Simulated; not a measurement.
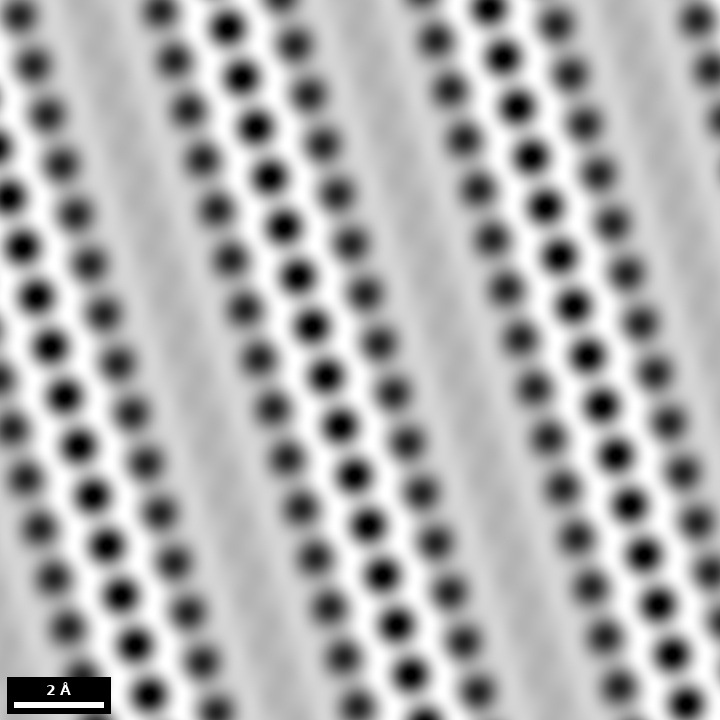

HRTEM-like image of CoCl2 (P-3m1, No. 164). Simulated in the weak-phase-object approximation with neutral-atom potentials: 300 kV, Cs = 20 µm, defocus −75 Å (negative is underfocus), defocus spread 15 Å, aperture 1.36 1/Å. Atomic positions: the geometry relaxed with DFT, PAW plane waves, r2scan, spin-orbit; the starting structure was generated, so it need not be a known form of this composition.

Space group P-3m1 (No. 164). a = 3.544 Å, b = 3.544 Å, c = 5.769 Å, α = 90.00°, β = 90.00°, γ = 120.00°
```tsv
atom	site	symmetry	x	y	z
Cl	2d	3m.	0.3333	0.6667	0.2283
Co	1a	-3m.	0.0000	0.0000	0.0000
```

Question: Which beam direction gives this image, [001], [121], [310] or [201]? (Directions equivalent by symmetry count as one.)

Answer: [310]. The projected cells are 3.54 × 3.54 Å, 120° for [001]; 2.75 × 2.75 Å, 100° for [121]; 1.16 × 5.77 Å, 90° for [310]; 2.24 × 3.27 Å, 110° for [201], and the image repeats as the [310] one does.

Run time: the run behind this (3 atoms in its input) took 3.5 min on 2 threads (processor not recorded). Command: `dft run input.yaml --threads 2 --pin off --max-ram 2560MiB --backend cpu --events-out ev --progress --plain --runs-dir out`. The program was a development build.
